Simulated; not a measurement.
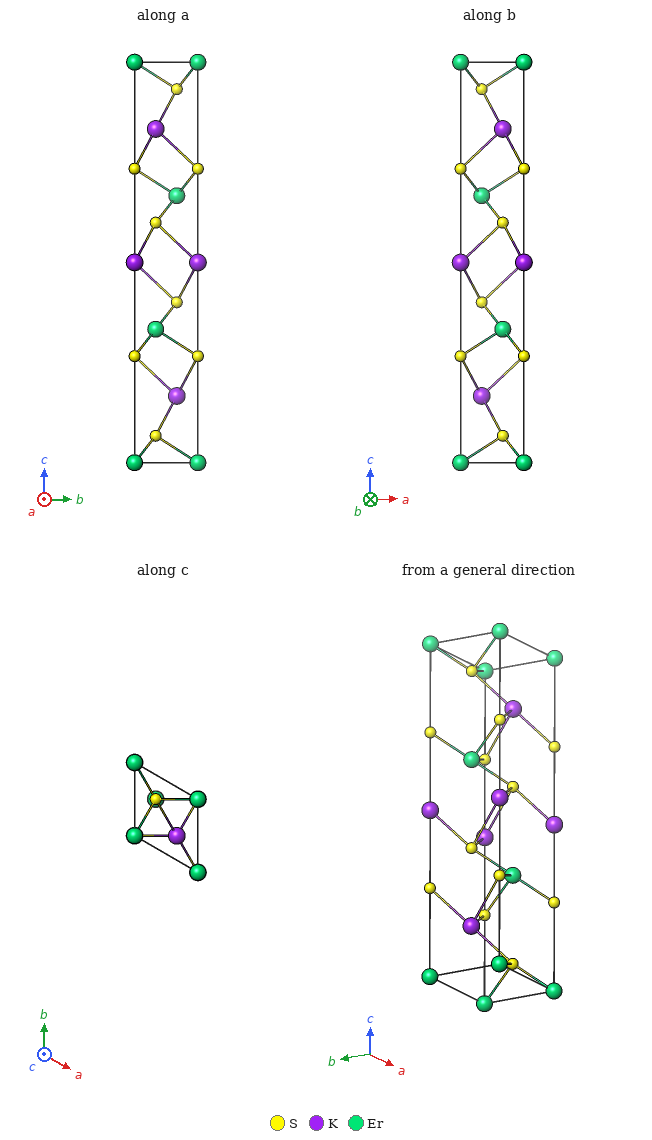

An orthographic ball-and-stick view of the structure, along the a axis, along the b axis, along the c axis and from a general direction. The drawn cell (a repeat of the simulation cell) is outlined; an atom on or near a face, edge or corner is repeated at each equivalent position.

Size of the cell: a = 4.00 Å, b = 4.00 Å, c = 21.88 Å, α = 90.10°, β = 89.90°, γ = 120.12°.

> What composition does the cell have?

KErS₂. The cell holds 3 K, 3 Er, 6 S, counting shared atoms by their share.

> Describe the bonded network.

With all bonds counted the structure is a three-dimensional framework. Leaving out the bonds to K, what remains is ErS2 layers parallel to (001).

> Identify the parent structure behind the distortion.

Strictly the space group is C2/m (No. 12, within 0.01 Å). It is a distorted form of a rhombohedral (trigonal R) structure, space group R-3m (No. 166) within 0.25 Å: α-NaFeO₂ type.

Provenance: a structure type known for this compound. It was relaxed at fixed volume with the program, DFT PBE+U, scalar-relativistic, plane waves, PAW.

The PBE+U fixed-volume relaxation behind this (4 atoms in its input) took 2.5 min of wall time on 2 threads of Arm Neoverse V2, with a peak memory of 1.1 GiB. The command was `dft run input.yaml --threads 2 --pin off --max-ram 2662MiB --backend cpu --events-out ev --progress --plain --runs-dir out`. The host was shared, and the program was a development build.
